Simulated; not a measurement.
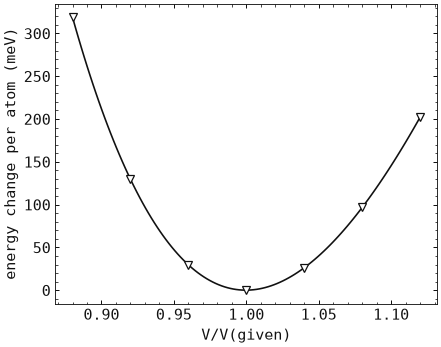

The plot gives the computed energy change per atom against V/V(given).

How it was computed, with an electronic-structure code: plane-wave DFT, scalar-relativistic PAW made under PBE with cores redone for the functional, no dispersion; the given relaxed cell is scaled uniformly, energy at zero smearing counts from the unscaled cell, pressure at the given Fermi-Dirac smearing is positive in compression. Level: revPBE, no spin polarisation.

**For which of these solids was it computed?**
A. Os, P6_3/mmc (No. 194), 14.4 Å³/atom
B. La, Im-3m (No. 229), 39.4 Å³/atom
C. Ag, Fm-3m (No. 225), 18.4 Å³/atom

A, Os: energy change per atom from 0 meV to 319 meV, V0 14.38 Å³/atom, B0 387 GPa. The others give: Ag, energy change per atom from 0.00 meV to 87.09 meV, V0 18.44 Å³/atom, B0 77.8 GPa; La, energy change per atom from 0.00 meV to 49.06 meV, V0 39.22 Å³/atom, B0 25.5 GPa.

Cost: 21 timed runs behind this (revPBE equation of state) took 0.68 to 2 s of wall time each (median 1.2 s), on 2 to 4 threads (processor not recorded). The program was a development build.
